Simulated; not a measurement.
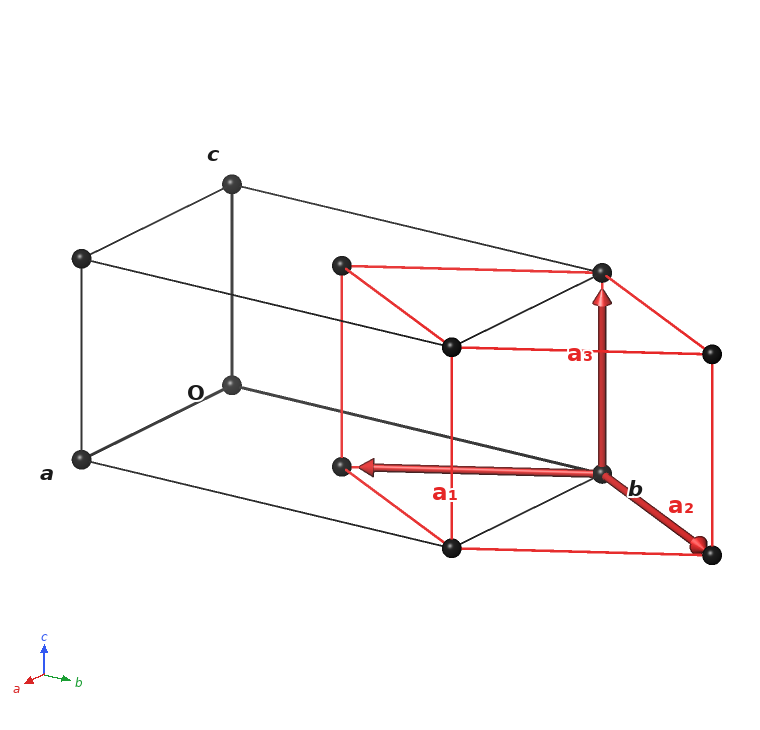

Crystal: SrPd₅, the end point of a relaxation with the program, DFT, PAW plane waves, lda; the starting structure was generated, so it need not be a known form of this composition. The conventional cell (thin) and a primitive cell (coloured, vectors a₁, a₂, a₃, drawn from the corner at b), with the lattice points alone. Geometry calculated from the standardised cell; symmetry tolerance 0.002 Å.

a = 5.326 Å, b = 9.117 Å, c = 4.327 Å, α = 90.00°, β = 90.00°, γ = 90.00°.

What is the centring, and how are the primitive vectors built?

Answer. C, C-centred orthorhombic, with lattice points at (0, 0, 0), (1/2, 1/2, 0). a₁ = 1/2 a − 1/2 b; a₂ = 1/2 a + 1/2 b; a₃ = c.

Give the primitive cell's size and content.

Answer. Edges 5.279, 5.279, 4.327 Å; angles 90.00°, 90.00°, 119.41°; volume 105.05 Å³, 1/2 of the conventional cell; 6 of its 12 atoms.

Cost: the run behind this (6 atoms in its input) needed 26 min (wall time) on 2 threads of Arm Neoverse N1, with a peak memory of 1.4 GiB. The host was shared, so the time is rough. The program was a development build.
